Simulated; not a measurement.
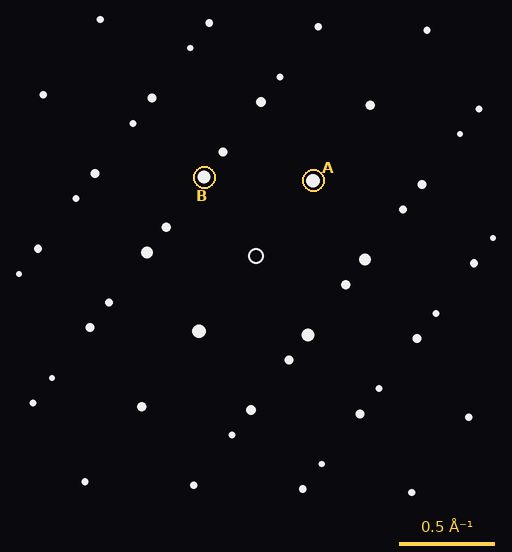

Simulated selected-area electron diffraction pattern (120 kV, kinematic approximation, thin crystal, B = 0.3 Å² for all atoms). Two individuals of a reflection twin are superposed (a geometric construction: whether this twin forms is not tested; the second individual is smaller and so fainter). Crystal: Ni, space group Fm-3m (No. 225), a = 3.478 Å, zone axis [110]. Structure: the geometry relaxed with DFT r2SCAN, scalar-relativistic, plane waves, PAW; the starting structure was generated, so it need not be a known form of this composition.

```
atom  site  symmetry       x       y       z
  Ni    4a      m-3m  0.0000  0.0000  0.0000
```

In the first individual spot A is -1 1 -1 and spot B is -1 1 1.

Find the twin plane.

(1-11). The spot positions of the combined pattern are mirror-symmetric about the row through 1 -1 1 (d = 2.008 Å), which both individuals share, while a single individual has only symmetry 2mm without that mirror line. Friedel's law adds the mirror line at right angles, so a twin on (1-1-2) would give the same picture; the more widely spaced plane was used.

Which other reflections coincide?

Off the common row, 2 -2 -4 and their kin fall on spots of the second individual; about 25 % of the first individual's visible spots are shared.

Time and hardware: the r2SCAN cell relaxation behind this took 2.6 min of wall time on one thread (processor not recorded). The program was a development build.
